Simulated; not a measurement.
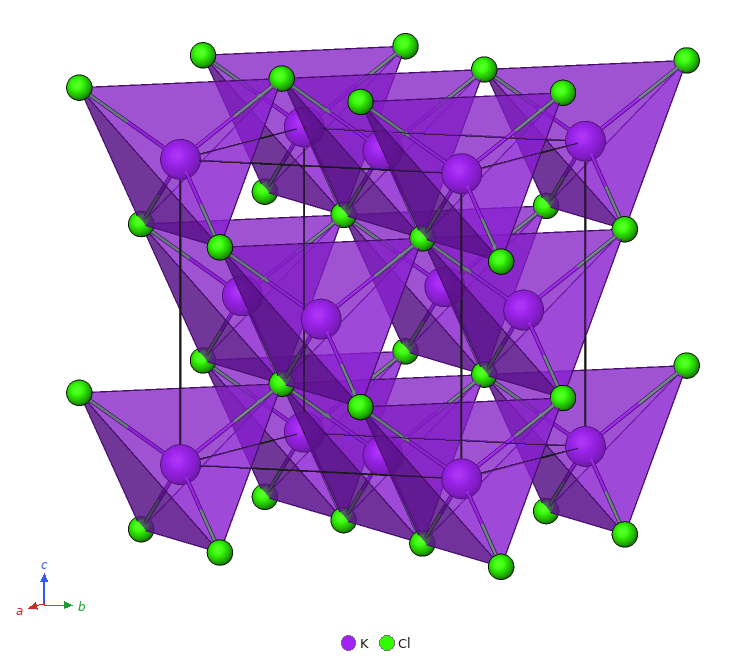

View slightly off an axis, drawn as a polyhedral model. The parallelepiped is the conventional unit cell. Some neighbours outside the box are added.

KCl, zinc blende (sphalerite type), space group F-43m (No. 216), a = 7.295 Å, b = 7.295 Å, c = 7.295 Å, α = 90.00°, β = 90.00°, γ = 90.00°. Starting structure: a structure type filled with these elements by a generator (whether the compound takes this form wasn't checked). The cell was then strained or its atoms displaced on purpose. A calculation with the program used it as input.

This one geometry was computed with an electronic-structure code (DFT, plane waves, PAW) at three levels of theory: r2SCAN, HSE06 and PBE. It was relaxed with r2SCAN and then strained.

**How does the band gap change with the level of theory?**

PBE: a gap of 4.53 eV, indirect; r2SCAN: a gap of 5.15 eV, indirect; HSE06: a gap of 5.76 eV, indirect.

**Collect the results in a table.**

| level | cutoff (eV) | k-mesh of the run's cell | gap (eV) | pressure (GPa) |
| --- | --- | --- | --- | --- |
| r2SCAN | 500 | 6×6×6 | 5.15 | -1.1 |
| HSE06 | 420 | 4×4×4 | 5.76 | -1.0 |
| PBE | 420 | 6×6×6 | 4.53 | -0.8 |

Gaps are taken on the k-mesh, the band path or extra points of each run.

Wall time of the runs with 2 atoms in the input: PBE single point, 0.93 s; r2SCAN single point, 2.4 s; HSE06 single point, 17 s. They ran on 4 threads of Arm Neoverse V1. Each time covers all that its run computed. The hosts were shared, so the times are rough. The program was a development build.
